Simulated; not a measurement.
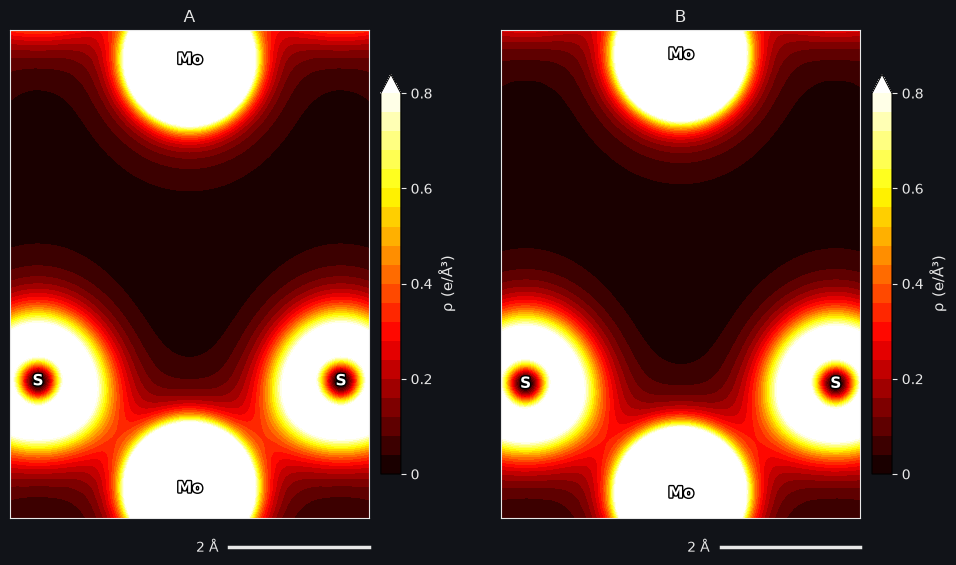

MoS. The valence pseudo-density of two cells that differ in size, on the (11̄0) plane of each (indices in the axes of the calculation cell), at one length scale and on one colour scale: B has 31.0 Å³ an atom and A 28.9.

Space group F-43m; started from the zinc blende prototype, which need not be the ambient phase; spin-polarised.

Method: DFT r2SCAN+U, scalar-relativistic, plane waves, PAW.

Core electrons are frozen (PAW), and the valence fields are smoothed inside the atomic spheres.

The larger cell:

```yaml
crystal:
  lattice:
    - [0.00000, 3.14098, 3.14098]
    - [3.14098, 0.00000, 3.14098]
    - [3.14098, 3.14098, 0.00000]
  atoms:
    - { symbol: Mo, position: [0.00000, 0.00000, 0.00000] }
    - { symbol: S, position: [0.25000, 0.25000, 0.25000] }
```

The smaller cell: a = 4.339 Å, b = 4.339 Å, c = 4.339 Å, α = 60.00°, β = 60.00°, γ = 60.00°.

**What changes from the larger cell to the smaller?**

From the larger cell to the smaller, the shortest Mo–S contact goes from 2.72 to 2.66 Å, and the density at its midpoint from 0.32 to 0.36 e/Å³; the pressure goes from −6 to −4.4 GPa; the largest moment (Mo) goes from 3.3 to 3.2 μB.

Run times: of two timed runs behind this (r2SCAN+U single point; inputs of 2 atoms), the shorter took 22 s of wall time and the longer 25 s, on one thread of Intel Xeon 6975P-C (Granite Rapids). The hosts were shared, so the times are rough. The program was a development build.
